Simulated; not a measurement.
Rb

```xyz
8
Lattice="-0.0015 -0.0015 4.7374 -8.7516 8.7516 0.0000 -8.8378 -8.8378 0.0057" Properties=species:S:1:pos:R:3 pbc="T T T"
Rb   -8.8166   -4.4408    1.1886
Rb  -13.1932   -0.0658    3.5573
Rb   -8.7735    4.3539    1.1858
Rb   -4.3985   -0.0227    3.5545
Rb   -4.4194   -4.4184    0.0028
Rb   -8.7960   -0.0434    2.3715
Rb   -4.3763    4.3763    0.0000
Rb   -0.0013   -0.0002    2.3687
```

Space group Fddd (the run itself found C2/c); set up as Rb, beta-Sn type; a generated structure, not necessarily the stable one; changed on purpose from its base cell (volume × 0.96).

Method: DFT, PBE, plane waves (420 eV) with PAW, scalar-relativistic.

What will maps of the valence pseudo-density and electron localisation function show?

Answer. Rb–Rb (4.55 Å): the density is about 0.02 e/Å³ at the midpoint; the ELF is about 0.10 at the midpoint (no localised pair shows between them).
Rb–Rb (4.74 Å): ρ at the midpoint is about 0.02 e/Å³; the ELF is about 0.15 at the midpoint: no shared electron pair shows on this line.

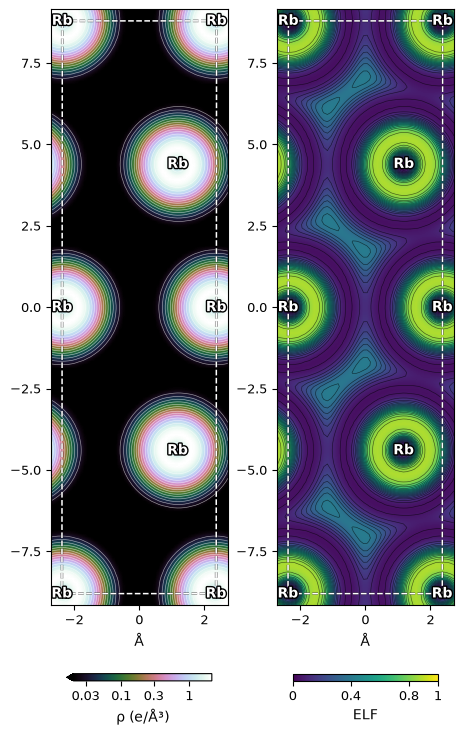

Computed valence pseudo-density and electron localisation function on the (011̄) plane of the conventional cell, in this order. 

The density is the valence pseudo-density of a PAW calculation; it isn't the true density close to the nuclei.

Time and hardware: the PBE equation of state behind this (2 atoms in its input) took 34 s of wall time on one thread of Intel Xeon Platinum 8259CL (Skylake/Cascade Lake). The command was `dft run input.yaml --threads 1 --pin off --max-ram 3584MiB --backend cpu --events-out ev --progress --plain --runs-dir out`. The host was shared, and the program was a development build.
